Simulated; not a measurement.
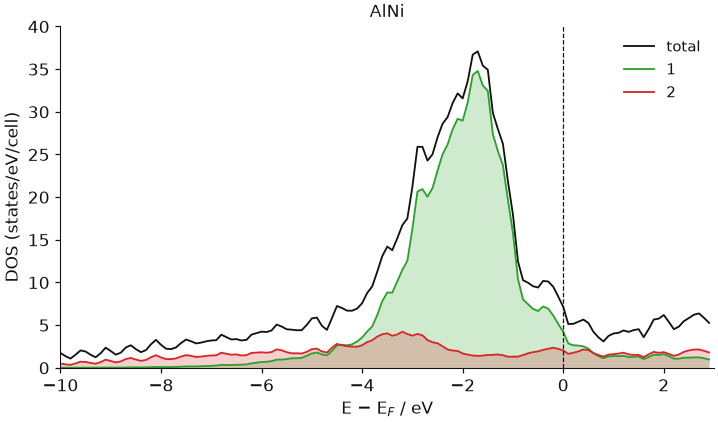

Density of states. Energies are counted from the Fermi level. The partial curves are projected on Löwdin-orthogonalised atomic shells.

System: AlNi, space group Cm, 16 atoms in the cell.

Level of theory: DFT PBE, scalar-relativistic, plane waves, PAW, no spin polarisation, 7×6×5 k mesh, 420 eV cutoff.

Assign each number in the legend. The candidates: Al 3p, Ni 3d.

1 is Ni 3d; 2 is Al 3p.

What is the density of states at the Fermi level?

It is a metal. The density of states at the Fermi level is about 7.1 per eV and cell (mean within 0.25 eV), or 0.44 per atom.

The run has no spin polarisation, so a magnetic state may lie lower.

Timing: the PBE single point behind this (16 atoms in its input) took 87 s (wall time) on 4 threads of Arm Neoverse V2, with a peak memory of 1.6 GiB. The host was shared with other jobs. The program was a development build.
